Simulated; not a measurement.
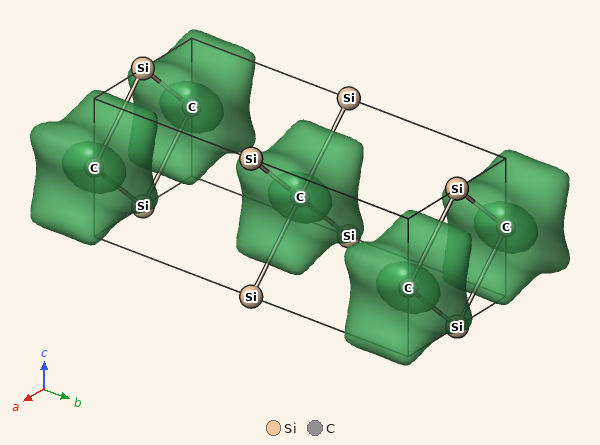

SiC. Isosurface of the electron localisation function at 0.65 (green), seen at an oblique angle. Core shells and regions of very low density are left out. Sticks mark near contacts.

Space group Cmmm; a structure generated by program, which may or may not match a known phase.

Computed with DFT PBE, scalar-relativistic, plane waves, PAW.

Core electrons are frozen (PAW), and the valence fields are smoothed inside the atomic spheres.

> Where are the electrons localised?

The ELF exceeds this value in two regions on C in which the atom's valence shell and bonds are merged, counted in one cell of 4 atoms. Any copies at cell faces, edges or corners count once.

Values along some short contacts:
Si–C (1.92 Å): the ELF peaks at about 0.90 between the atoms.

> Metal or insulator at this level of theory?

It is metallic or semimetallic at this level of theory: no gap opens.

A run of the PBE cell relaxation behind this (2 atoms in its input) took 2.6 min of wall time on one thread of Arm Neoverse V2, with a peak memory of 0.67 GiB. The host was shared with other jobs. The program was a development build.
